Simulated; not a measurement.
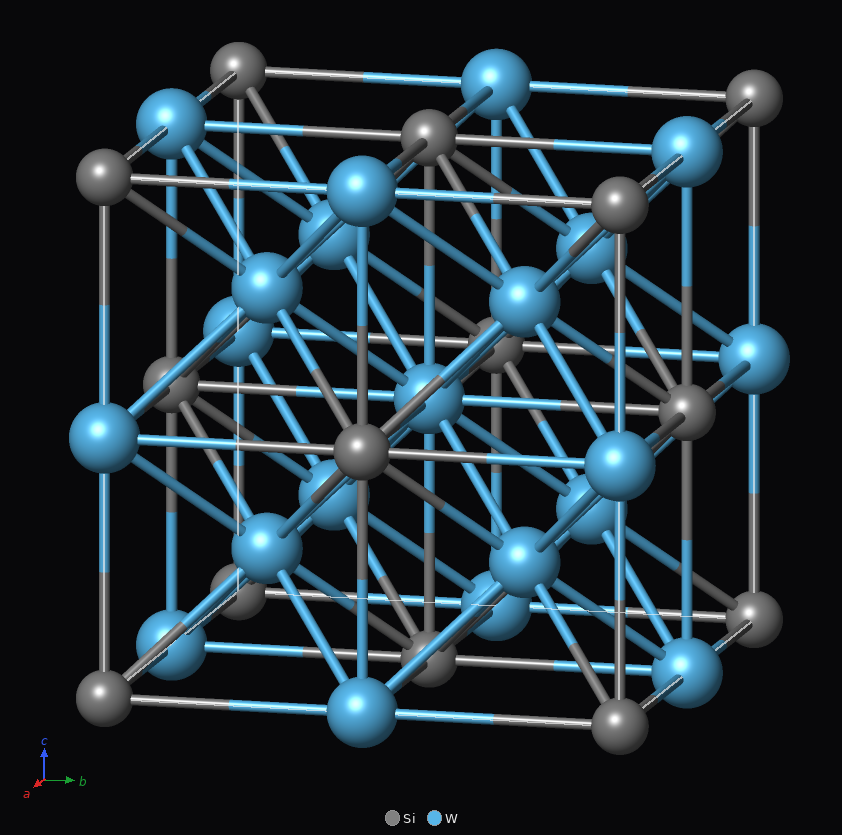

The figure gives a ball-and-stick picture of the atoms, viewed slightly off an axis. The lines enclose the conventional unit cell; boundary atoms appear with their images. Cell: a = 6.24 Å, b = 6.24 Å, c = 6.24 Å, α = 90.00°, β = 90.00°, γ = 90.00°.

Its origin is a structure type filled with these elements by a generator (whether the compound takes this form wasn't checked). Earlier steps of the study may have refined or changed the cell and positions. A calculation with the program used it as input.

Q: Describe the crystal.

A: Its composition is SiW3. Space group Fm-3m (No. 225), lattice face-centred cubic. The arrangement is known as D0₃ (BiF₃ or Fe₃Al type). Counting shared atoms by their share gives 4 Si, 12 W, or 16 atoms. The Si atoms are each bonded to 14 W at about 2.7 to 3.1 Å. W takes two kinds of site: 8c with four Si and four W in a cubic arrangement (about 2.7 Å to Si, 2.7 Å to W); 4b with eight W and six Si (about 2.7 Å to W, 3.1 Å to Si). Some metal-metal contacts may not be counted. The bonds build a three-dimensional framework.

Setup: DFT PBE, scalar-relativistic, plane waves, PAW; plane waves up to 420 eV, k-points about 0.12 Å⁻¹ apart, Gaussian smearing of 0.1 eV, no spin polarisation.

Q: Is it conducting or gapped at this level?

A: No gap: in this calculation bands cross the Fermi level.

Q: State the Bader charges by element.

A: Si -0.17 e; W +0.06 e.

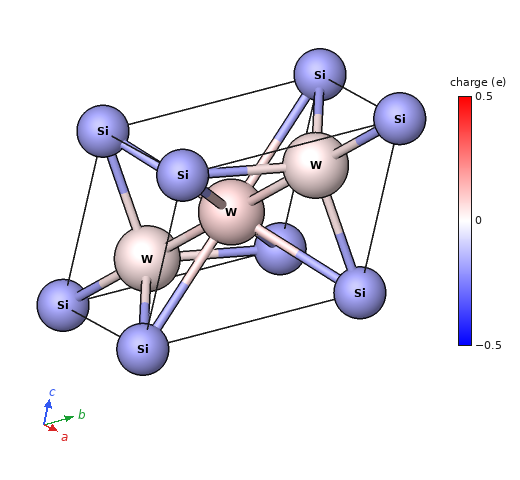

The atoms coloured by those charges. The run's cell of 4 atoms is drawn, so axes and origin can differ from the first picture.

Q: Does this geometry sit at a stationary point of the energy?

A: Yes. All forces vanish to within 0.01 eV/Å. The pressure is 0.0 GPa, close to zero.

Cost: the PBE single point behind this (4 atoms in its input) needed 61 s on one thread of Arm Neoverse V2, with a peak memory of 0.46 GiB. Launch command: `dft run input.yaml --threads 1 --pin off --max-ram 2048MiB --backend cpu --events-out ev --progress --plain --runs-dir out`. The host was shared, and the program was a development build.
